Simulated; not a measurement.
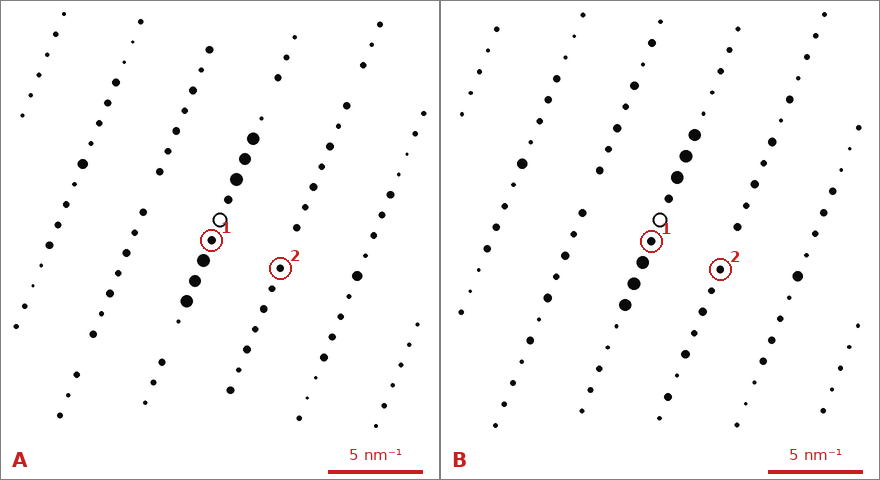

Kinematic electron diffraction patterns (300 kV, B = 0.5 Å², same scale) along [100] of the run's own cell, for the start and the end of one relaxation of SiCN with DFT PBE, scalar-relativistic, plane waves, PAW. k mesh 14×14×6. The start is a generated model structure, and the relaxation ends in the nearest stationary point of its symmetry, not necessarily the ground state. Spot 1 is 0 0 -1 and spot 2 is 0 1 -1 in both.

Start structure:

```
CELL_PARAMETERS angstrom
2.50413 0.00000 0.00000
0.00000 2.50413 0.00000
0.00000 0.00000 8.12263
ATOMIC_POSITIONS crystal
Si 0.50000 0.00000 0.74446
Si 0.00000 0.50000 0.25554
C 0.00000 0.00000 0.00000
C 0.50000 0.50000 0.00000
N 0.50000 0.00000 0.31819
N 0.00000 0.50000 0.68181
```

Question: Which pattern belongs to the start structure, and which to the relaxed one?

Answer: B is the start: its cell gives d(1) = 8.123 Å, d(2) = 2.393 Å and an angle of 72.9°. A is the relaxed structure, with d(1) = 8.491 Å (+4.5 %), d(2) = 2.411 Å (+0.8 %) and 73.5°.

Question: Summarise the relaxation behind the change.

Answer: The volume changed by +5.4 % to 8.95 Å³ an atom; with the mean shift removed, the atoms moved by up to 0.09 Å relative to the cell; the space group stayed P4/nmm (No. 129); the free energy fell by 6 meV an atom. Relaxed cell: a = 2.515 Å, b = 2.515 Å, c = 8.491 Å, α = 90.00°, β = 90.00°, γ = 90.00°.

Time and hardware: the PBE cell relaxation behind this (6 atoms in its input) took 2 min (wall time) on one thread of Arm Neoverse V2, with a peak memory of 0.41 GiB. Command: `dft run input.yaml --threads 1 --pin off --max-ram 2560MiB --backend cpu --events-out ev --progress --plain --runs-dir out`. The host was shared, and the program was a development build.
